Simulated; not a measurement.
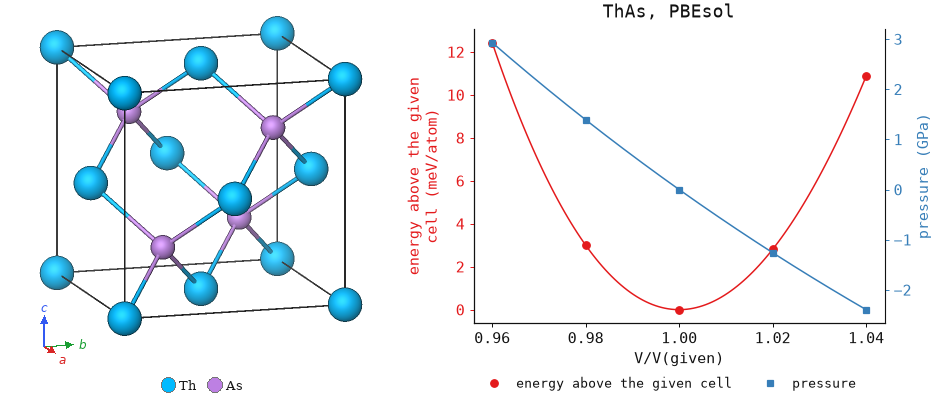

Plotted: energy above the given cell and pressure against V/V(given) for ThAs, space group F-43m (No. 216) (cell built by us, not taken from a database). The conventional cell is drawn beside the plot.

Cell as given: a = 4.633 Å, b = 4.633 Å, c = 4.633 Å, α = 60.00°, β = 60.00°, γ = 60.00°; 2 atoms.

Calculation: plane-wave density functional theory, PAW datasets, Gaussian smearing 0.05 eV: equation of state, the given cell scaled in volume with shape and atoms relaxed at each volume; third-order Birch-Murnaghan fit. Level: PBEsol, no spin polarisation.

- PAW set: soft_2
- wave cutoff: 420 eV
- k mesh: 8×8×8
- symmetry use: detected

V(given) is 35.15 Å³/atom.

Give the values behind the plot as a table.

```
V/V(given)  energy above the given cell (meV/atom)  pressure (GPa)
      0.96                                   12.43           2.930
      0.98                                    3.00           1.391
      1.00                                    0.00           0.000
      1.02                                    2.81          -1.258
      1.04                                   10.87          -2.394
```

Cost: 5 of the runs behind this (PBEsol single point; inputs of 2 atoms) took 1.2 to 6.5 s of wall time each (median 1.4 s), on 4 threads of Arm Neoverse V1. Launch command: `dft run input.yaml --threads 4 --pin off --max-ram 4096MiB --backend cpu --events-out ev --progress --plain --runs-dir out`. The hosts were shared, and the program was a development build.
